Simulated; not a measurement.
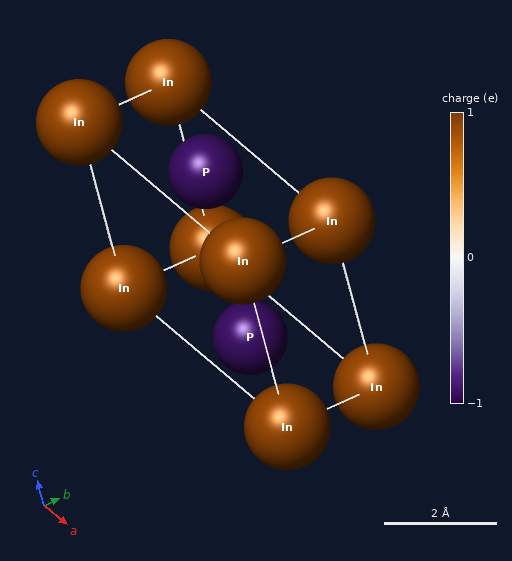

We look at a spheres-only model of the crystal slightly off an axis. The box is the simulation cell; atoms on or close to its faces, edges and corners are drawn wherever they repeat. The atoms of this InP cell are coloured by their Bader charge.

Calculation details: DFT PBE, scalar-relativistic, plane waves, PAW; a kinetic-energy cutoff of 420 eV, the zone sampled with 20×20×20 points, Gaussian smearing of 0.1 eV, no spin polarisation.

Question: Give the charges by element.

Answer: Most positive: In; most negative: P. Charges: about In +0.9 e; P -0.9 e.

It derives from a structure type filled with these elements by a generator (whether the compound takes this form wasn't checked). Earlier steps of the study may have refined or changed the cell and positions. The program was used for an electronic-structure calculation on it.

The PBE single point behind this (2 atoms in its input) took 58 s of wall time on one thread of Arm Neoverse V1, with a peak memory of 0.7 GiB. The host was shared, so the time is rough. The program was a development build.
